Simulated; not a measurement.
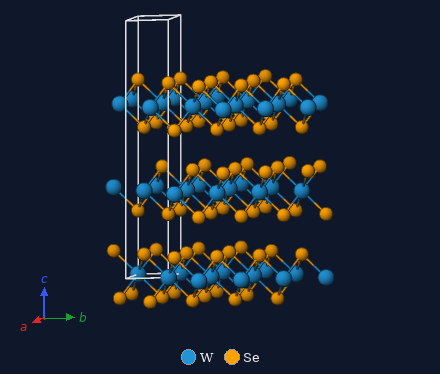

The compound is WSe₂ (space group R-3m, No. 166), taken as the input geometry of an electronic-structure calculation (not necessarily at equilibrium); the starting structure was generated, so it need not be a known form of this composition.

Bonds are taken as Se–W below 2.9 Å. Simplification: prune 0- and 1-connected atoms, fold 2-connected ones into links.

Question: What kind of net remains, and which atoms are its nodes?

Answer: A binodal (3,6)-connected, two-periodic (layers) net: Se is a 3-connected node; W is a 6-connected node, in the ratio 2:1.

Question: Which named net is it?

Answer: It is the kgd net, known from the layers of CdI2 (1T type).

Question: How do the layers lie?

Answer: The layers lie parallel to (001).

Question: How many nodes does the smallest cycle have?

Answer: Four.

Question: Give the point symbol of each node (shortest cycle at each angle).

Answer: Se: 4³; W: 4⁶·6⁶·8³.

The simplified net, drawn on the atoms' positions. Nodes are coloured by element. One layer is drawn. Edges to nodes outside the piece are drawn as stubs.

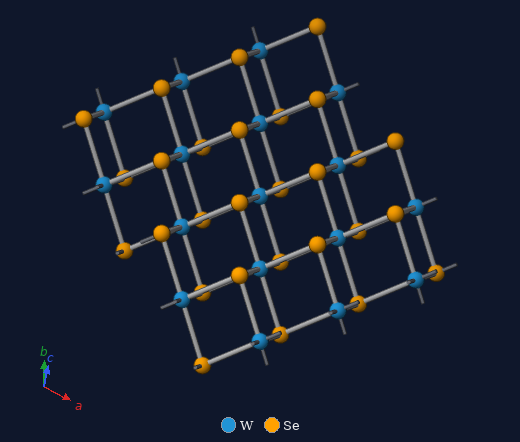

Cost: the HSE06 single point behind this (3 atoms in its input) took 40 s of wall time on 4 threads (processor not recorded). The command was `dft run input.yaml --threads 4 --pin off --max-ram 3686MiB --backend cpu --events-out ev --progress --plain --runs-dir out`. The program was a development build.
